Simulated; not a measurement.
## Electronic structure of Sr$_{3}$SbN in real space

```
Sr Sb N
1.0
    -3.65100    5.16330    3.65102
     3.65100   -5.16330    3.65102
     3.65100    5.16330   -3.65102
Sr Sb N
6 2 2
Direct
  0.74900 0.49900 0.25000
  0.25100 0.50100 0.75000
  0.75056 0.00000 0.25056
  0.24944 0.50000 0.24944
  0.24944 0.00000 0.74944
  0.75056 0.50000 0.75056
  0.74994 0.99994 0.75000
  0.25006 0.00006 0.25000
  0.00000 0.50000 0.50000
  0.50000 0.50000 0.00000
```

Space group Imma; a cell that goes back to a database of computed crystals (as listed there, or changed since), not necessarily the ambient phase; started from the Ca3SiO-74 prototype, which need not be the ambient phase.

The calculation used DFT, r2SCAN+rVV10, plane waves, PAW.

The density is the valence pseudo-density of a PAW calculation; it isn't the true density close to the nuclei.

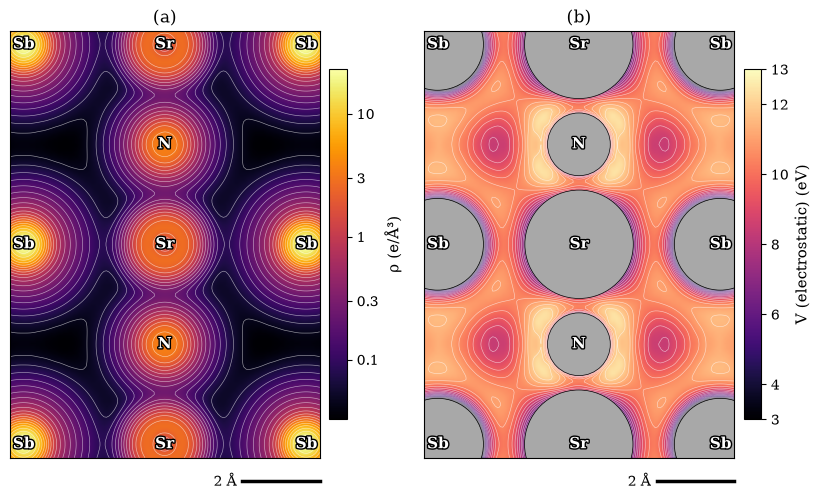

Figure 1. (a) valence electron density; (b) electrostatic potential energy of an electron on the (101) plane of the calculation cell. Grey discs cover the atomic cores in the potential map.

**Interpret the plot.**

- Atoms in the plane: Sr, Sb and N.
- Sr–N (2.58 Å): the density is about 0.26 e/Å³ at the midpoint.
- Sr–Sb (3.65 Å): ρ is about 0.1 e/Å³ halfway, with its minimum of 0.08 e/Å³ about 1.6 Å from Sr.
- Between the atoms the lowest density in this plane is 0.03 e/Å³.
- Outside the cores the potential energy rises away from the atoms and is highest about 1.2 Å from the nearest atoms; its zero is arbitrary.

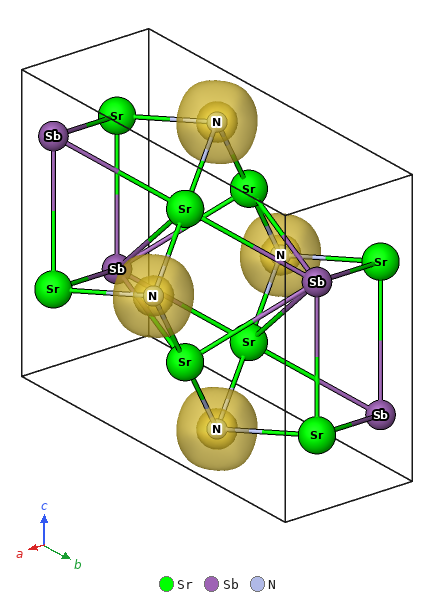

Figure 2. Isosurface of the electron localisation function at 0.75 (yellow), seen slightly off an axis. Core shells and regions of very low density are left out. Sticks mark near contacts.

**What do the ELF domains correspond to?**

The surface consists of two regions wrapped around N (the valence shell of each), counted in one cell of 10 atoms. Regions shared between cells count once.


Sr–N (2.58 Å): the ELF peaks at about 0.80 in the valence shell of N, 0.7 Å from its nucleus, and drops to about 0.10 between the two atoms; a largely ionic contact. Sr–Sb (3.64 Å): the ELF peaks at about 0.70 in the valence shell of Sb, 1.5 Å from its nucleus, and drops to about 0.05 between the two atoms.

**Metal or insulator at this level of theory?**

It is gapped, with a Kohn–Sham gap of 0.51 eV at the computed k-points (the band edges may lie off the mesh, which would make the gap smaller).

Timing: the r2SCAN+rVV10 single point behind this (10 atoms in its input) took 50 s on 4 threads of Arm Neoverse V1, with a peak memory of 2 GiB. The command was `dft run input.yaml --threads 4 --pin off --max-ram 4608MiB --backend cpu --events-out ev --progress --plain --runs-dir out`. The host was shared with other jobs. The program was a development build.
